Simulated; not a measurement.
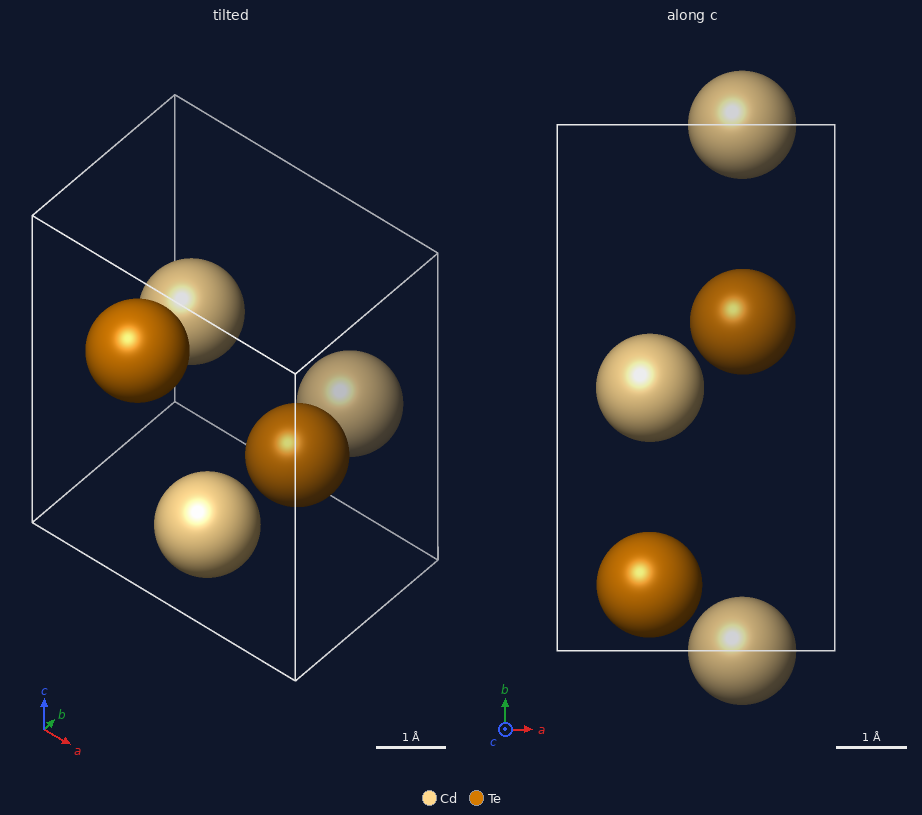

Shown here is a spheres-only view of the crystal, taken slightly off an axis and along the c axis. Atoms at the boundary of the conventional unit cell (the box) are drawn once for each face, edge or corner they touch.

CdTe, space group P2_1 (No. 4), a = 4.534 Å, b = 7.596 Å, c = 4.636 Å, α = 90.00°, β = 117.84°, γ = 90.00°. Origin of the cell: a structure type filled with these elements by a generator (whether the compound takes this form wasn't checked). The cell was then strained or its atoms displaced on purpose. It was run through an electronic-structure code as a DFT input.

This one geometry was computed with an electronic-structure code (DFT, plane waves, PAW) at three levels of theory: PBE, HSE06 and r2SCAN. It was relaxed with r2SCAN and then strained.

Q: How does the band gap change with the level of theory?

A: PBE: a gap of 0.60 eV, direct; r2SCAN: a gap of 1.10 eV, direct; HSE06: a gap of 1.44 eV, direct.

Q: Collect the results in a table.

A:
| level | cutoff (eV) | k-mesh of the run's cell | gap (eV) | pressure (GPa) |
| --- | --- | --- | --- | --- |
| PBE | 420 | 6×6×4 | 0.60 | 1.0 |
| HSE06 | 420 | 6×6×2 | 1.44 | 0.0 |
| r2SCAN | 500 | 6×6×4 | 1.10 | -0.1 |

Gaps are taken on the k-mesh, the band path or extra points of each run.

Wall time of the runs with 4 atoms in the input: PBE single point, 8.3 s; r2SCAN single point, 16 s; HSE06 single point, 2.4 min. They ran on 4 threads of Arm Neoverse V2. The times give a sense of scale, and aren't a controlled comparison. The hosts were shared, so the times are rough. The program was a development build.
